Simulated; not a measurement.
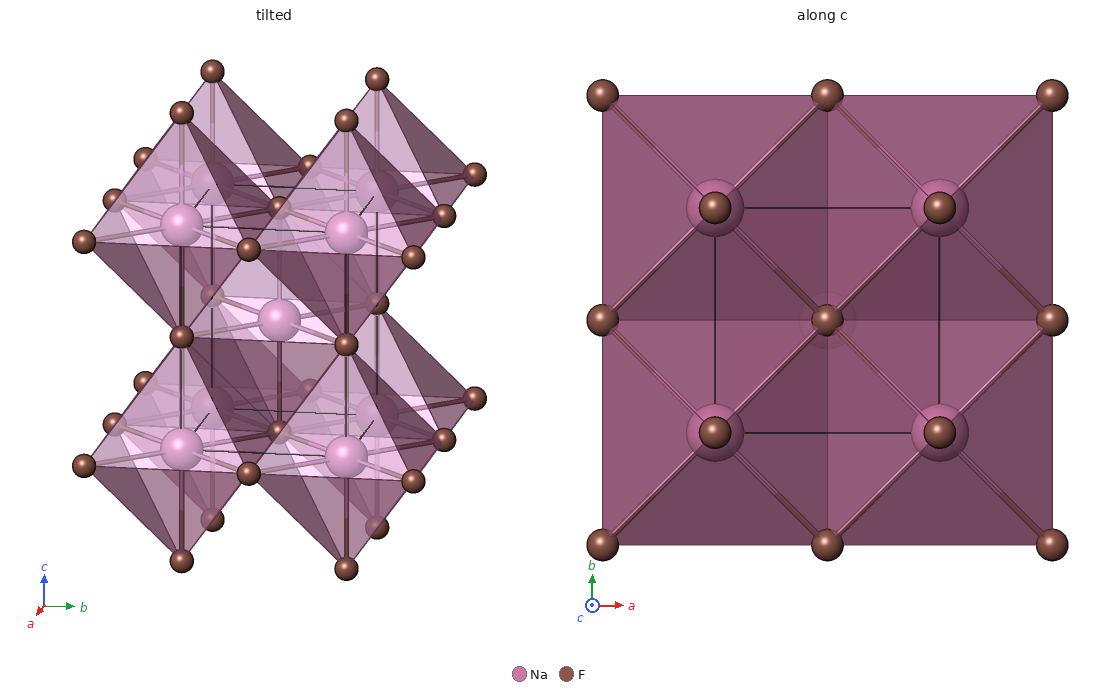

Drawn in the polyhedral manner and seen slightly off an axis and along the c axis. The wireframe shows the conventional unit cell. A few atoms beyond the faces are included.

NaF, space group I4/mmm (No. 139), a = 3.249 Å, b = 3.249 Å, c = 4.489 Å, α = 90.00°, β = 90.00°, γ = 90.00°. Provenance: a structure type filled with these elements by a generator (whether the compound takes this form wasn't checked). The cell was then strained or its atoms displaced on purpose. It was run through an electronic-structure code as a DFT input.

This one geometry was computed with an electronic-structure code (DFT, plane waves, PAW) at three levels of theory: PBE, r2SCAN and HSE06. It was relaxed with r2SCAN and then strained.

Which level gives the highest pressure at this volume, and what does that say about its equilibrium volume?

Highest: PBE (5.2 GPa), which points to the largest equilibrium volume. Lowest, with the smallest volume: r2SCAN (1.4 GPa). Levels within 0.5 GPa of each other can't be told apart.

How does the band gap change with the level of theory?

PBE: a gap of 6.59 eV, direct; r2SCAN: a gap of 7.41 eV, direct; HSE06: a gap of 8.78 eV, direct.

Collect the results in a table.

| level | cutoff (eV) | k-mesh of the run's cell | gap (eV) | pressure (GPa) |
| --- | --- | --- | --- | --- |
| PBE | 420 | 10×10×10 | 6.59 | 5.2 |
| r2SCAN | 500 | 10×10×10 | 7.41 | 1.4 |
| HSE06 | 420 | 6×6×6 | 8.78 | 2.9 |

Gaps are taken on the k-mesh, the band path or extra points of each run.

Wall time of the runs with 2 atoms in the input: PBE single point, 0.72 s; r2SCAN single point, 1.4 s; HSE06 single point, 9.3 s. They ran on 4 threads (processor not recorded). Launch command: `dft run input.yaml --threads 4 --pin off --max-ram 3686MiB --backend cpu --events-out ev --progress --plain --runs-dir out`. This isn't a like-for-like benchmark. The program was a development build.
